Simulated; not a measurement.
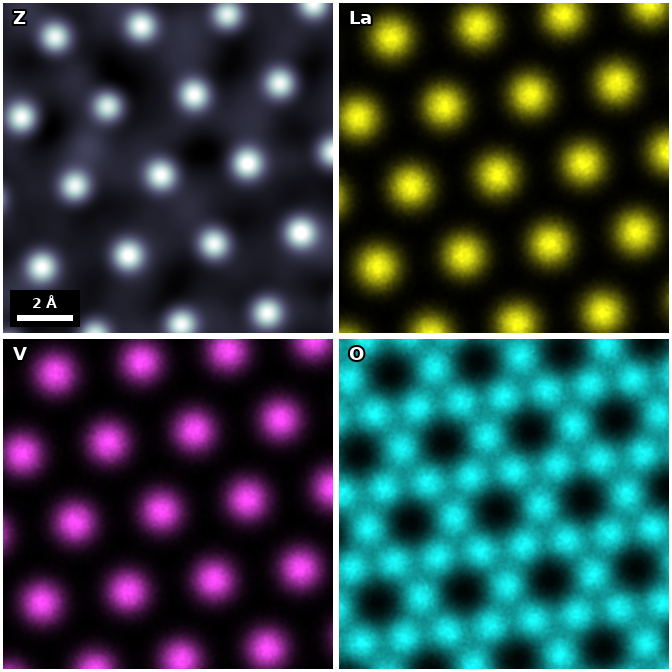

A crystal along [111]. Panel Z: The image is simulated as a sum over atoms of Z^1.7, blurred by a 0.94 Å probe (no channelling). The probe carries 15 % of its weight in a tail 2.5 times as wide. The speckle of an amorphous layer was added. The other panels are simulated element maps (the number of atoms of one element along the beam, blurred by 1.2 Å, with counting noise; each on its own scale, no channelling).

**Describe the distribution of the elements over the columns.**

The projected cell (3.16 × 3.16 Å, 120°) holds 4 columns: 3 of O and 1 of La + V. Columns shared by several elements: La + V. The brightest columns of the Z-contrast image hold La + V.

The crystal is LaVO3 (Pm-3m, No. 221). Model: coordinates from a relaxation (final pressure about 6.7 GPa) with the program, DFT, PAW plane waves, pbe, spin-orbit; the starting structure was generated, so it need not be a known form of this composition.

Run time: the run behind this (5 atoms in its input) needed 1.7 min of wall time on 2 threads (processor not recorded). The command was `dft run input.yaml --threads 2 --pin off --max-ram 2560MiB --backend cpu --events-out ev --progress --plain --runs-dir out`. The program was a development build.
